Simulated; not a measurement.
**Re: 5 runs along one coordinate**

System: Re (Pm-3m, 1 atom in the cell).
Method: DFT, PBEsol, plane waves (420 eV) with PAW, scalar-relativistic, no spin polarisation.

The 5 runs differ only in the geometry, by an even scaling of the cell at fixed fractional positions.

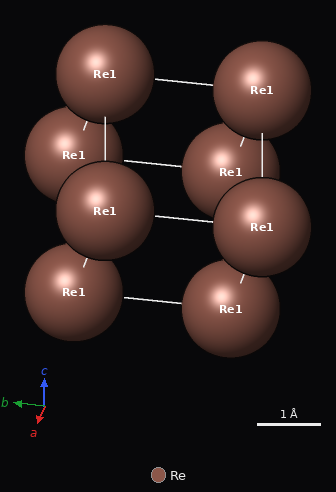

Figure 1. The structure of run 3 (spheres-only view of the cell of the calculation, seen at an oblique angle; atoms are numbered from 1 in the order of the input).

**Input of run 3**
```yaml
crystal:
  lattice:
    - [2.5541110586, 0.0, 0.0]
    - [0.0, 2.5541110586, 0.0]
    - [0.0, 0.0, 2.5541110586]
  atoms:
    - { symbol: Re, position: [0.0, 0.0, 0.0] }
hamiltonian:
  xc: pbesol
  pseudopotentials:
    kind: paw
    paw:
      Re: "pseudopotentials/Re.paw"
basis:
  ecutwfc: 420
  fft_grid_basis: typed
kpoints:
  mp_grid: { grid: [14, 14, 14], shift: [0, 0, 0] }
magnetization:
  spin_polarized: false
scf:
  occupations: { method: fermi_dirac, width: 0.1 }
  lower_state_search: "off"
output:
  stress: true
```

Command:
```bash
dft run input.yaml --threads 2 --pin off --max-ram 5120MiB --backend cpu --events-out ev --progress --plain --runs-dir out
```

Run 4 differs from it as follows:
```diff
-    - [2.5541110586, 0.0, 0.0]
-    - [0.0, 2.5541110586, 0.0]
-    - [0.0, 0.0, 2.5541110586]
+    - [2.6204810852, 0.0, 0.0]
+    - [0.0, 2.6204810852, 0.0]
+    - [0.0, 0.0, 2.6204810852]
```

**Results, with one run withheld**

```tsv
run	volume per atom (Å³)	free energy per atom, from the lowest run given (meV)	pressure (GPa)
1	14.662	255.92	46.72
2	15.995	22.58	11.90
3	16.662	0.00	−0.59
4	17.995	?	?
5	18.661	177.85	−25.23
```

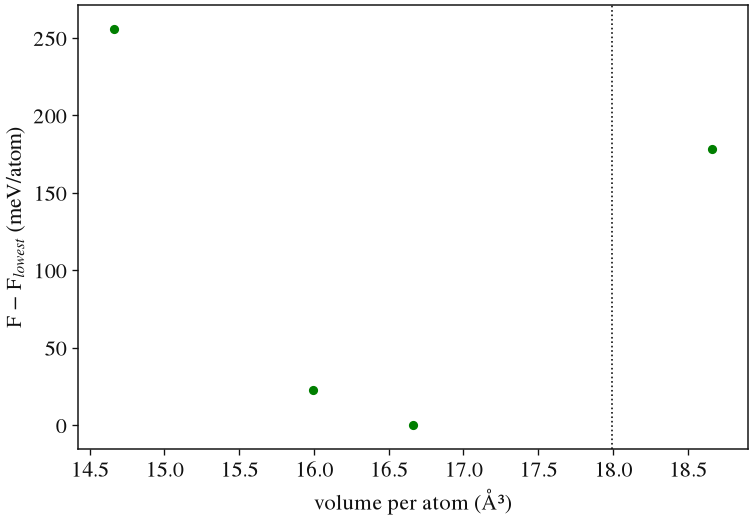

Figure 2. Free energy per atom of the runs given; the dotted line marks run 4.

Fit the runs given and predict run 4.

A quadratic polynomial in V^(−2/3) (the Birch–Murnaghan form), fitted to the 4 runs given, misses them by at most 0.55 meV per atom. With x = V^(−2/3) − 0.15497 Å⁻², it reads F = 2.8455 + 4363.2 x + 1.4033e+06 x² (meV per atom). At run 4 it gives 84.65 meV per atom, and the run itself gives 85.89. The slope of the fit gives a pressure −dF/dV of −18.90 GPa there, and the run prints −18.74 GPa. The two needn't agree exactly: the fit is approximate, and the printed stress carries an error of its own. The fit has its minimum at 16.642 Å³ per atom, where V d²F/dV² gives 283 GPa: the bulk modulus at this level, since symmetry fixes the shape and the positions.

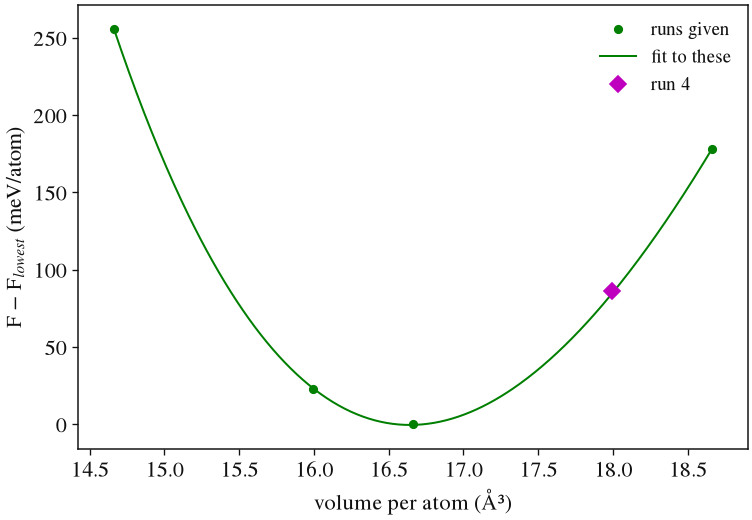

Figure 3. The fit and the withheld run.

**Output, shortened to warnings, some set-up lines, iterations and results (run 4)**
```
Warning: [file] the record states the generating functional pbe (its physics header spells it `PBE`), which answers neither for hamiltonian.xc's functional nor for the pbesol family's — results may be inconsistent (PPs are generated against a specific XC)
Basis set: ecut = 420 eV, 365 PW (Γ)
Symmetry: 48 space group operations
k-points: 120 of 2744
Initial density: superposition of atomic densities (neutral atoms: chi_scale 0, normalization atom), corrected by the library's trained network
[...]
SCF iter   1: F=—  HF=-10735.724748 eV  |F-HF|=—  |Δ(HF+E_count)|=         —  Δρ=2.52e-3  dr2=2.94e-4  ethr=1.77e-3  ⟨swp⟩=5.0  Hψ=7897  notcnv=0
SCF iter   2: F=—  HF=-10735.725160 eV  |F-HF|=—  |Δ(HF+E_count)|=   4.13e-4  Δρ=1.50e-3  dr2=1.08e-4  ethr=1.96e-6  ⟨swp⟩=2.0  Hψ=2882  notcnv=0
SCF iter   3: F=—  HF=-10735.725290 eV  |F-HF|=—  |Δ(HF+E_count)|=   1.29e-4  Δρ=1.90e-4  dr2=2.85e-6  ethr=7.20e-7  ⟨swp⟩=2.6  Hψ=2235  notcnv=0
SCF iter   4: F=—  HF=-10735.725286 eV  |F-HF|=—  |Δ(HF+E_count)|=   3.12e-6  Δρ=8.59e-5  dr2=3.62e-7  ethr=1.90e-8  ⟨swp⟩=1.9  Hψ=1721  notcnv=0
SCF iter   5: F=-10735.725286 eV  HF=-10735.725286 eV  |F-HF|=7.85e-8  |Δ(HF+E_count)|=   2.31e-8  Δρ=3.11e-5  dr2=9.80e-8  ethr=2.41e-9  ⟨swp⟩=2.3  Hψ=2315  notcnv=0
SCF iter   6: F=-10735.725286 eV  HF=-10735.725286 eV  |F-HF|=2.20e-9  |Δ(HF+E_count)|=   4.16e-8  Δρ=8.68e-6  dr2=4.22e-9  ethr=6.54e-10  ⟨swp⟩=2.2  Hψ=5068  notcnv=0
SCF 1 converged in 6 iterations: F = -10735.725286 eV  dr2 = 4.22e-9
SCF converged after 6 iterations
Free energy (F): -10735.725286 eV
Harris-Foulkes:  -10735.725286 eV  (|F-HF|=2.20e-9)
Internal energy: -10735.683055 eV  (E = F + TS)
E sigma→0 (E₀):  -10735.704171 eV
Entropy (-TS):   -0.042231 eV (-42.231 meV/atom)
Fermi energy:    19.166943 eV
--- Per-component energies (eV) ---
  E_band       = -147.347919
  E_kinetic    = 536.616296
  E_local      = -993.503459  (includes V_loc(G=0)·N_el)
  E_nonlocal   = 53.624390
  E_hartree    = 351.313980
  E_xc         = -398.516970
  E_vxc        = -300.587357  (∫ρ·V_xc dr)
  E_paw        = -8531.456230  (= ΣΔE_a)
  E_vpaw       = -146.125400  (= ΣTr[D̂ρ^β])
  E_aug_tail   = -0.000074  (compensation charges beyond the density's cutoff)
  E_ewald      = -1753.994250
  E_core_change = 0.233262  (= ΣΔE_core)
  E_smearing   = -0.042231  (= −TS)
  E_closure    = 0.000000  (closes the sum)
  Σ components = -10735.725286   (vs F -10735.725286, Δ=0.00e0)
--- Stress (GPa, compression-positive) ---
      -18.741349      -0.000000       0.000000
        0.000000     -18.741349       0.000000
        0.000000      -0.000000     -18.741349
  P = ⅓ Tr σ = -18.7413 GPa (-187.413 kbar)
```

The program warns: the PAW datasets were made with another functional. Spin–orbit coupling is left out, which matters for Re.

Timing: 5 timed runs behind this (PBEsol equation of state) took 0.5 to 0.58 s of wall time each (median 0.54 s), on 2 threads of AMD EPYC 9R45 (Zen 5). The hosts were shared, so the times are rough. The program was a development build.
